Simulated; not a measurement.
System: SnO, space group P6_3mc (No. 186) (cell built by us, not taken from a database).

Structure:
```
CELL_PARAMETERS angstrom
3.29019 0.00000 0.00000
-1.64509 2.84939 0.00000
0.00000 0.00000 8.51610
ATOMIC_POSITIONS crystal
Sn 0.33333 0.66667 0.00026
Sn 0.66667 0.33333 0.50026
O 0.33333 0.66667 0.37474
O 0.66667 0.33333 0.87474
```

How it was computed, with an electronic-structure code: perturbation theory at the zone centre of a relaxed insulator, optical modes (intensities summed over a level), dielectric tensors and Born charges, a negative frequency is imaginary, spin-unpolarised plane waves. Level: PBEsol.

- periodic directions: 3
- potentials: PAW
- wave cutoff: 420 eV
- k mesh: 9×9×4

Describe the result: the infrared spectrum of the zone-centre phonons.

Two modes are imaginary, the softest at 19.9i cm⁻¹, so the structure is dynamically unstable. The strongest infrared line is at 306.6 cm⁻¹, followed by 412.4 (11 % of it).

```csv
frequency (cm⁻¹),degeneracy,infrared ((debye/Å)²/amu)
-19.9,2,0
56.0,1,0
299.8,2,0
306.6,2,54.4
412.4,1,6.2
442.4,1,0
```

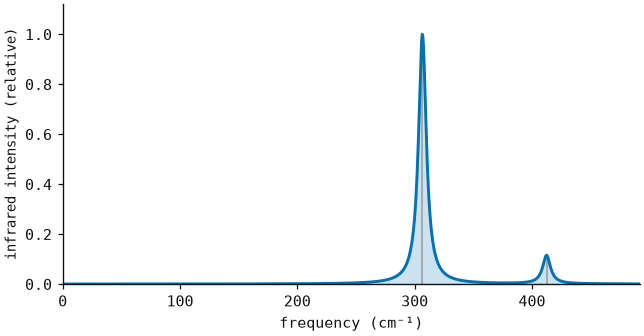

Lines are broadened by Lorentzians of 8 cm⁻¹ full width; the spectrum is scaled to its strongest line. These are zero-field (TO) frequencies; inactive modes don't show. Modes with imaginary frequency are left out of the spectrum.

Caveats: response not fully shown to be converged on the k mesh.

Timing: the PBEsol phonon run behind this took 2.2 min (wall time) on 2 threads of Arm Neoverse V1, with a peak memory of 1 GiB. Launch command: `dft run input.yaml --threads 2 --pin off --max-ram 2211MiB --backend cpu --events-out ev --progress --plain --runs-dir out`. The host was shared, and the program was a development build.
